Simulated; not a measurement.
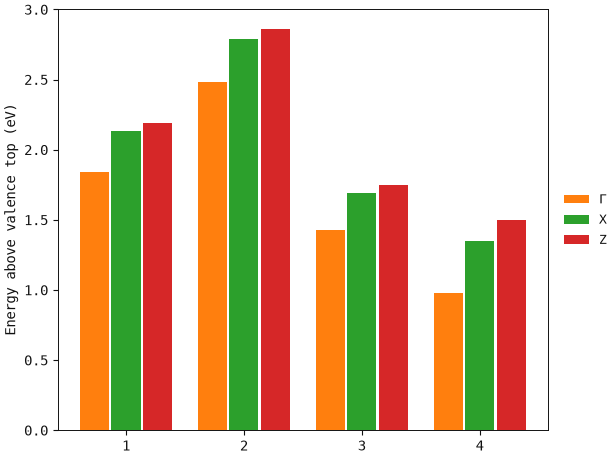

Lowest conduction level at each named k point, counted from the valence-band top at Γ, by several methods on one cell of InGaP2 (ordered alloy on zincblende lattice), space group P-4m2, 8 atoms in the cell, relaxed with r2SCAN; a = 4.005 Å, c = 11.425 Å (tetragonal axes). All runs are without spin-orbit coupling and carry no moments.

Which column is which method? They are HSE06, PBE, PBE0 and r2SCAN.

1 is HSE06; 2 is PBE0; 3 is r2SCAN; 4 is PBE.

| method | program | Γ (eV) | X (eV) | Z (eV) |
| --- | --- | --- | --- | --- |
| PBE | unnamed code | 0.98 | 1.35 | 1.50 |
| r2SCAN | unnamed code | 1.43 | 1.69 | 1.75 |
| HSE06 | unnamed code | 1.84 | 2.13 | 2.19 |
| PBE0 | unnamed code | 2.48 | 2.79 | 2.86 |

Does PBE0 shift these levels rigidly from PBE?

The shifts are +1.50 eV at Γ, +1.44 eV at X and +1.36 eV at Z, and at points that aren't plotted +1.51 eV (R), +1.28 eV (M) and +1.34 eV (A): over the named points that both runs hold, a spread of 0.23 eV on a mean of 1.41 eV, so one shift describes them only roughly.

Settings. PBE: built-in PAW set, 6×6×2 k mesh, 420 eV cutoff, Fermi-Dirac smearing of 0.02 eV. r2SCAN: built-in PAW set, 6×6×2 k mesh, 500 eV cutoff, fixed occupations. HSE06: built-in PAW set, 4×4×2 k mesh, 420 eV cutoff, fixed occupations. PBE0: built-in PAW set, 4×4×2 k mesh, 420 eV cutoff, fixed occupations.

Spin-orbit coupling is left out, which matters for In. The cell was built by a generator and needn't be a form met in nature. r2SCAN, HSE06 and PBE0: the PAW data sets were made with another functional. LDA, GGA and most meta-GGA functionals understate gaps. HSE06 and PBE0: the k mesh is thin for exact exchange.

Wall time of the runs with 8 atoms in the input: r2SCAN single point, 10 s; PBE band structure, 14 s; HSE06 single point, 92 s; PBE0 single point, 1.9 min. They ran on 4 threads of Arm Neoverse V2. Launch command: `dft run input.yaml --threads 4 --pin off --max-ram 6451MiB --backend cpu --events-out ev --progress --plain --runs-dir out`. Each time covers all that its run computed. The hosts were shared, and the program was a development build.
